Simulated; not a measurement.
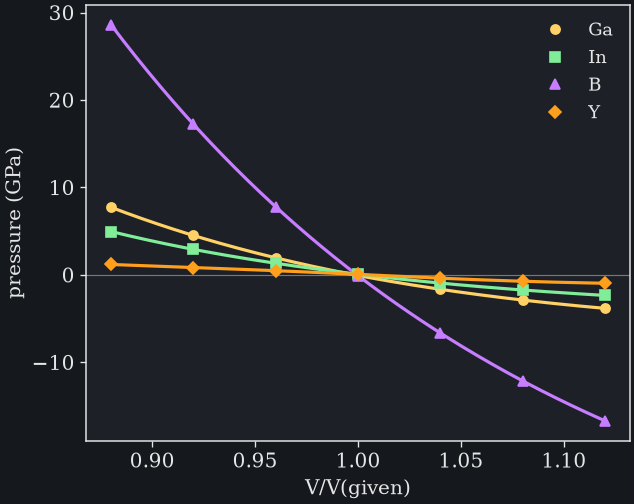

The picture above shows the pressure against V/V(given), with one curve for each element, for B, Ga, In and Y (all in space group Fd-3m (No. 227)).

Method: plane-wave DFT, scalar-relativistic PAW made under PBE with cores redone for the functional, no dispersion; the given relaxed cell is scaled uniformly, energy at zero smearing counts from the unscaled cell, pressure at the given Fermi-Dirac smearing is positive in compression. Level: r2SCAN, no spin polarisation.

```
       setting   value
   wave cutoff  500 eV
smearing width  0.1 eV
```

Settings that differ: Ga: k mesh 11×11×11; In: k mesh 9×9×9; B: k mesh 15×15×15; Y: k mesh 9×9×9; V(given) differs: Ga 24.10 Å³/atom, In 36.14 Å³/atom, B 8.33 Å³/atom, Y 41.22 Å³/atom.

Give the values behind the plot as a table.

Ga:
```json
{"V/V(given)": "0.88", "pressure (GPa)": "7.73"}
{"V/V(given)": "0.92", "pressure (GPa)": "4.51"}
{"V/V(given)": "0.96", "pressure (GPa)": "1.95"}
{"V/V(given)": "1.00", "pressure (GPa)": "-0.07"}
{"V/V(given)": "1.04", "pressure (GPa)": "-1.65"}
{"V/V(given)": "1.08", "pressure (GPa)": "-2.88"}
{"V/V(given)": "1.12", "pressure (GPa)": "-3.83"}
```

In:
```json
{"V/V(given)": "0.88", "pressure (GPa)": "4.96"}
{"V/V(given)": "0.92", "pressure (GPa)": "2.92"}
{"V/V(given)": "0.96", "pressure (GPa)": "1.33"}
{"V/V(given)": "1.00", "pressure (GPa)": "0.07"}
{"V/V(given)": "1.04", "pressure (GPa)": "-0.94"}
{"V/V(given)": "1.08", "pressure (GPa)": "-1.73"}
{"V/V(given)": "1.12", "pressure (GPa)": "-2.35"}
```

B:
```json
{"V/V(given)": "0.88", "pressure (GPa)": "28.61"}
{"V/V(given)": "0.92", "pressure (GPa)": "17.24"}
{"V/V(given)": "0.96", "pressure (GPa)": "7.79"}
{"V/V(given)": "1.00", "pressure (GPa)": "-0.09"}
{"V/V(given)": "1.04", "pressure (GPa)": "-6.65"}
{"V/V(given)": "1.08", "pressure (GPa)": "-12.13"}
{"V/V(given)": "1.12", "pressure (GPa)": "-16.70"}
```

Y:
```json
{"V/V(given)": "0.88", "pressure (GPa)": "1.19"}
{"V/V(given)": "0.92", "pressure (GPa)": "0.84"}
{"V/V(given)": "0.96", "pressure (GPa)": "0.48"}
{"V/V(given)": "1.00", "pressure (GPa)": "0.06"}
{"V/V(given)": "1.04", "pressure (GPa)": "-0.38"}
{"V/V(given)": "1.08", "pressure (GPa)": "-0.73"}
{"V/V(given)": "1.12", "pressure (GPa)": "-0.96"}
```

Run times: 28 timed runs behind this (r2SCAN equation of state; inputs of 2 atoms) took 3.2 to 15 s of wall time each (median 9.1 s), on one thread of Intel Xeon Platinum 8259CL (Skylake/Cascade Lake). Launch command: `dft run input.yaml --threads 1 --pin off --max-ram 3584MiB --backend cpu --events-out ev --progress --plain --runs-dir out`. The hosts were shared, so the times are rough. The program was a development build.
